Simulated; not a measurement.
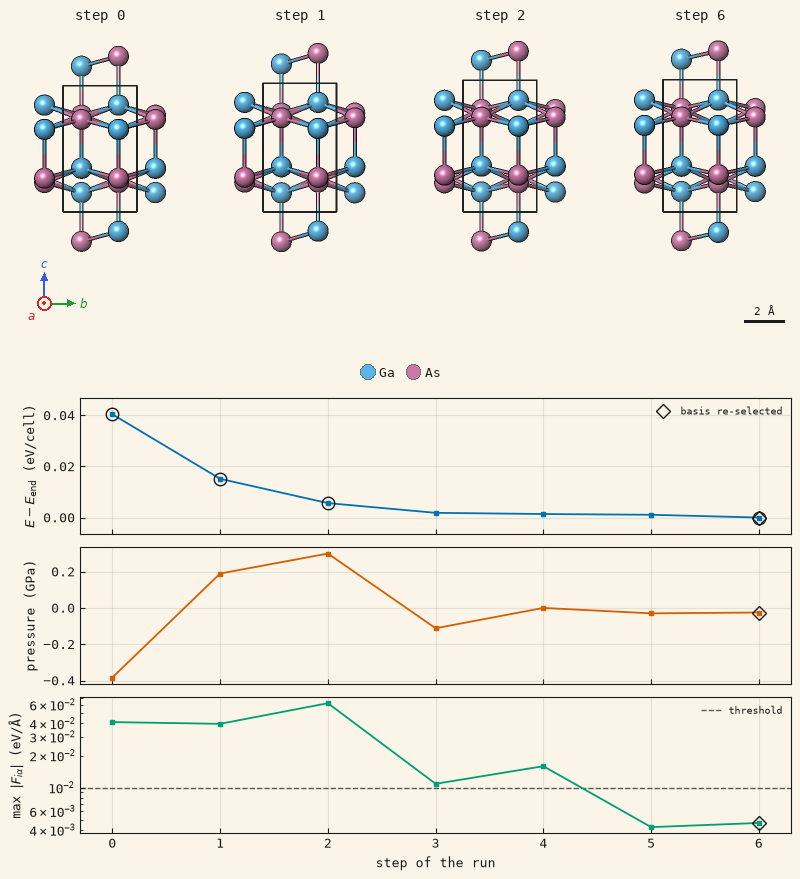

Frames of a relaxation of a crystal of GaAs (a generated structure, set up in Pnma), marked on the history of the run. A ball-and-stick model of the cell of the calculation, seen along the a axis.

Method: DFT PBE, scalar-relativistic, plane waves, PAW.

Input file:
```yaml
crystal:
  lattice:
    - [7.2535894008, 0.0, 0.0]
    - [0.0, 3.7461604166, 0.0]
    - [0.0, 0.0, 6.3965358013]
  atoms:
    - { symbol: Ga, position: [0.1664004917, 0.75, 0.6539638837] }
    - { symbol: Ga, position: [0.6664004917, 0.75, 0.8460361163] }
    - { symbol: Ga, position: [0.3335995083, 0.25, 0.1539638837] }
    - { symbol: Ga, position: [0.8335995083, 0.25, 0.3460361163] }
    - { symbol: As, position: [0.1072798354, 0.75, 0.2671625512] }
    - { symbol: As, position: [0.6072798354, 0.75, 0.2328374488] }
    - { symbol: As, position: [0.3927201646, 0.25, 0.7671625512] }
    - { symbol: As, position: [0.8927201646, 0.25, 0.7328374488] }
basis:
  ecutwfc: 420
kpoints:
  mp_grid: { grid: [6, 10, 6] }
hamiltonian:
  xc: pbe
scf:
  occupations: { method: gaussian, width: 0.1 }
output:
  forces: true
  stress: true
  eigenvalues: true
relax:
  adjacent_minimum: "off"
  f_tol: 0.01
  max_steps: 80
  cell: { stress_tol: 0.05 }
```

Command:
```bash
dft run input.yaml --threads 1 --pin off --max-ram 2560MiB --backend cpu --events-out ev --progress --plain --runs-dir out
```

**Describe the path.**

The largest moves relative to the cell, 0.13 Å, are those of As5, As6, As7 and As8. As6 goes along [2 0 −3]. Largest moves by element: As 0.13 Å, Ga 0.03 Å. The drawn cell changes as follows: a 7.254 → 7.103 Å (−2.1 %), b 3.746 → 3.739 Å (−0.2 %), c 6.397 → 6.703 Å (+4.8 %); the volume changes by +2.4 %. Some distances before and after: Ga1–As8 2.776 → 2.761 Å, Ga1–As7 2.594 → 2.585 Å. Bond angles that change, for instance: Ga1–As7–Ga3 99.6° → 104.7°, Ga1–As7–Ga2 172.2° → 167.6°. The space group stays Pnma (No. 62). The energy falls by 40.4 meV per cell of the calculation in 5 accepted moves (6 points after the start). Largest force component: 0.041 eV/Å at the start, 0.0047 eV/Å at the end. Pressure: −0.38 GPa at the start and −0.03 GPa at the end. At 1 point the geometry stayed and the basis and grid were re-selected for the new cell (energy shift of 1.1 meV per cell of the calculation at most each time). Energy changes below include the shifts from bases selected anew. From step 0 to 1: Ga atoms move most (0.04 Å), energy −25.3 meV per cell of the calculation. From step 1 to 2: As atoms move most (0.07 Å), volume +1.3 %, energy −9.5 meV per cell of the calculation. From step 2 to 6: As atoms move most (0.04 Å), volume +1.1 %, energy −5.7 meV per cell of the calculation.

```csv
step,"E − E(0), meV/atom","largest force component, eV/Å","pressure, GPa","volume, Å³/atom",note
0,0.00,0.0412,-0.38,21.727,
1,-3.16,0.0397,0.19,21.728,
2,-4.34,0.0620,0.30,22.010,
3,-4.82,0.0109,-0.11,22.265,
4,-4.88,0.0159,0.00,22.248,
5,-4.92,0.0043,-0.03,22.258,
6,-5.05,0.0047,-0.03,22.258,"same geometry, new basis"
```

The PBE cell relaxation behind this (8 atoms in its input) took 11 min (wall time) on one thread of Arm Neoverse V2, with a peak memory of 0.98 GiB. The host was shared, so the time is rough. The program was a development build.
